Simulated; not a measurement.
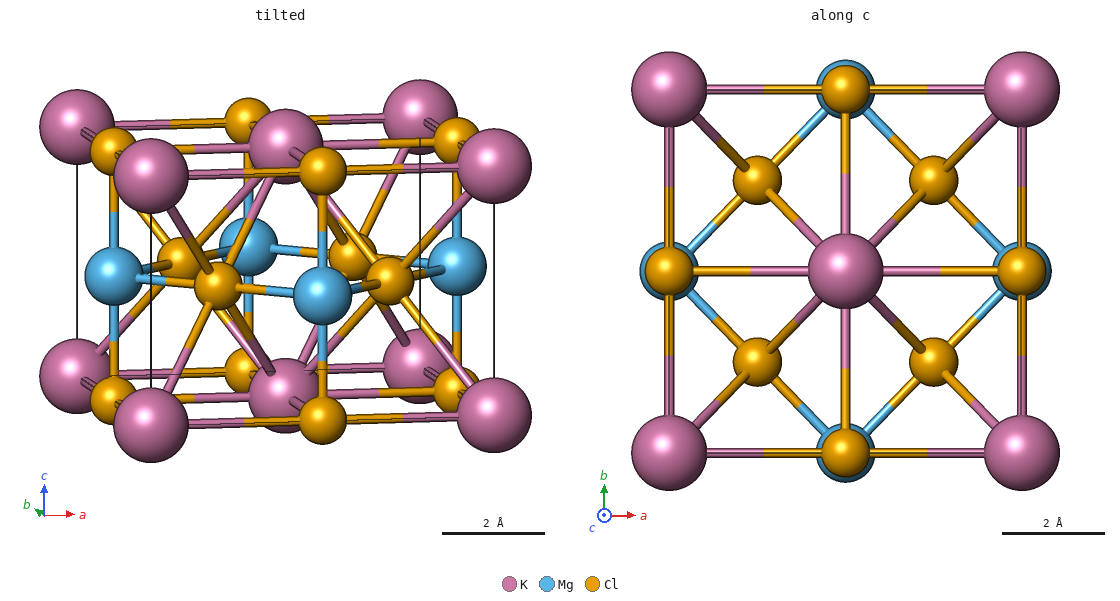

Figure: ball-and-stick view slightly off an axis and along the c axis. Atoms at the boundary of the conventional unit cell (the box) are drawn once for each face, edge or corner they touch.

KMgCl₃, space group Cmmm (No. 65), a = 6.917 Å, b = 7.128 Å, c = 4.966 Å, α = 90.00°, β = 90.00°, γ = 90.00°. Origin of the cell: a structure type filled with these elements by a generator (whether the compound takes this form wasn't checked). The cell was then strained or its atoms displaced on purpose. The program was used for an electronic-structure calculation on it.

This one geometry was computed with an electronic-structure code (DFT, plane waves, PAW) at three levels of theory: HSE06, PBE and r2SCAN. It was relaxed with r2SCAN and then strained.

Q: How does the band gap change with the level of theory?

A: PBE: a gap of 4.39 eV, indirect; r2SCAN: a gap of 5.27 eV, indirect; HSE06: a gap of 5.81 eV, indirect.

Q: Collect the results in a table.

A:
| level | cutoff (eV) | k-mesh of the run's cell | gap (eV) | pressure (GPa) |
| --- | --- | --- | --- | --- |
| HSE06 | 420 | 4×4×4 | 5.81 | 0.4 |
| PBE | 420 | 6×6×6 | 4.39 | 1.2 |
| r2SCAN | 500 | 6×6×6 | 5.27 | 0.0 |

Gaps are taken on the k-mesh, the band path or extra points of each run.

Wall time of the runs with 5 atoms in the input: PBE single point, 4.2 s; r2SCAN single point, 12 s; HSE06 single point, 60 s. They ran on 2 threads of Arm Neoverse V2. Launch command: `dft run input.yaml --threads 2 --pin off --max-ram 2211MiB --backend cpu --events-out ev --progress --plain --runs-dir out`. Each time covers all that its run computed. The hosts were shared with other jobs. The program was a development build.
